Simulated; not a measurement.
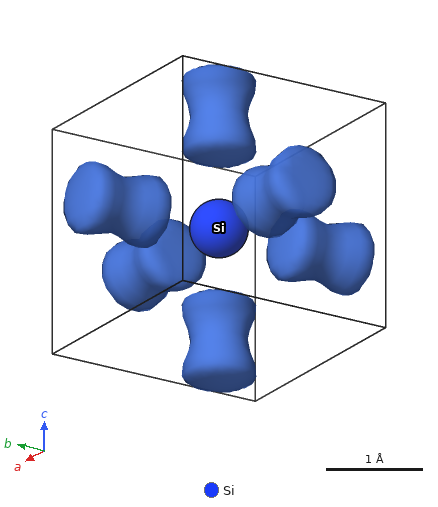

*Si. Isosurface of the ELF at 0.75 (blue), seen at an oblique angle. Core shells and regions of very low density are left out.*

Space group Pm-3m; a generated structure, not necessarily the stable one.

Computed with an electronic-structure code, Kohn-Sham DFT of a periodic cell, HSEsol, built-in PAW.

Core electrons are frozen (PAW), and the valence fields are smoothed inside the atomic spheres.

```yaml
crystal:
  lattice:
    - [2.53211, 0.00000, 0.00000]
    - [0.00000, 2.53211, 0.00000]
    - [0.00000, 0.00000, 2.53211]
  atoms:
    - { symbol: Si, position: [0.50000, 0.50000, 0.50000] }
```

Q: Describe the localisation domains.

A: The ELF exceeds this value in three regions between bonded Si–Si atoms, counted in one cell of 1 atoms. Any copies at cell faces, edges or corners count once.

Values along some short contacts:
Si–Si (2.53 Å): the ELF peaks at about 0.80 between the atoms.

Q: Does the calculation give a band gap?

A: It is gapless in this calculation (a metal or semimetal).

Timing: the HSEsol cell relaxation behind this took 17 s of wall time on one NVIDIA H100 GPU, with 2 threads of AMD EPYC 7R13 (Zen 3). The host was shared, so the time is rough. The program was a development build.
